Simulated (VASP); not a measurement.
```
Sn O
1.0
     3.42327    0.00000    0.00000
    -1.71164    2.96464    0.00000
     0.00000    0.00000    6.41796
Sn O
2 2
Direct
  0.00000 0.00000 0.00000
  0.00000 0.00000 0.50000
  0.33333 0.66667 0.25000
  0.66667 0.33333 0.75000
```

Space group P6₃/mmc; a generated structure, not necessarily the stable one.

Level of theory: VASP, Kohn-Sham DFT of a periodic cell, r2SCAN, VASP PAW PBE potentials, recommended.

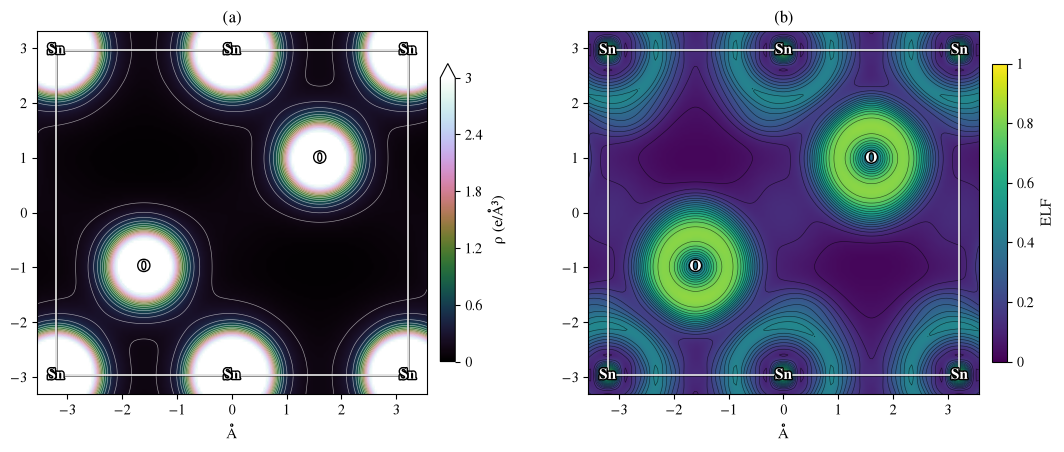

SnO. (a) valence electron density; (b) electron localisation function on the (110) plane of the conventional cell.

Core electrons are frozen (PAW), and the valence fields are smoothed inside the atomic spheres.

Q: What does the map show?

A: The section cuts through Sn and O sites.
Sn–O (2.55 Å): ρ is about 0.27 e/Å³ halfway; the ELF is about 0.20 at the midpoint; no localised pair shows between them.
Between the atoms the lowest density in this plane is 0.03 e/Å³.

Cost: the r2SCAN single point behind this (4 atoms in its input) took 72 s of wall time on one MPI rank of AMD EPYC 9R45 (Zen 5). Command: `mpirun -np 1 vasp_std > vasp.out`. The host was shared with other jobs.
